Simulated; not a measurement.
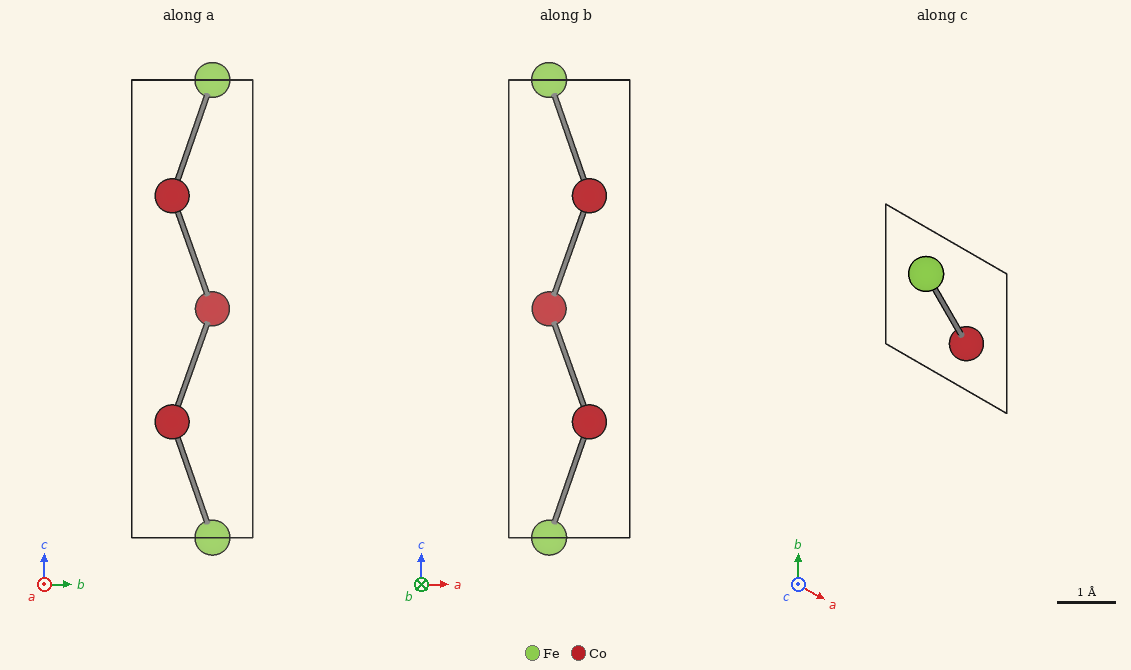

Ball-and-stick drawing of the structure, looking along the a axis, along the b axis and along the c axis. Thin lines show the conventional unit cell, with boundary atoms drawn in all their periodic places.

Lattice parameters: a = 2.4221 Å, b = 2.4221 Å, c = 7.9441 Å, α = 90.000°, β = 90.000°, γ = 120.000°.

Question: Convert the drawing into a CIF in P1 with every atom of the cell, with free fractional coordinates to two decimals.

Answer:
```cif
data_structure
_symmetry_space_group_name_H-M 'P 1'
_symmetry_Int_Tables_number 1
_cell_length_a 2.4221
_cell_length_b 2.4221
_cell_length_c 7.9441
_cell_angle_alpha 90.000
_cell_angle_beta 90.000
_cell_angle_gamma 120.000
_cell_volume 40.36
loop_
_atom_site_label
_atom_site_type_symbol
_atom_site_fract_x
_atom_site_fract_y
_atom_site_fract_z
_atom_site_occupancy
Fe1 Fe 0.3333 0.6667 0.00 1
Co1 Co 0.3333 0.6667 0.50 1
Co2 Co 0.6667 0.3333 0.25 1
Co3 Co 0.6667 0.3333 0.75 1
```

The structure was taken from a structure type filled with these elements by a generator (whether the compound takes this form wasn't checked). It was relaxed at fixed volume with DFT PBE, scalar-relativistic, plane waves, PAW.

At this level of theory the cell isn't at rest (compressed, at 20 GPa), so its distances can differ from those at equilibrium, the more so the softer the solid.

The PBE fixed-volume relaxation behind this (4 atoms in its input) took 2.9 min on 4 threads of Intel Xeon at 2.7 GHz, with a peak memory of 1.3 GiB. Launch command: `dft run input.yaml --threads 4 --pin off --max-ram 8192MiB --backend cpu --events-out ev --progress --plain --runs-dir out`. The host was shared, so the time is rough. The program was a development build.
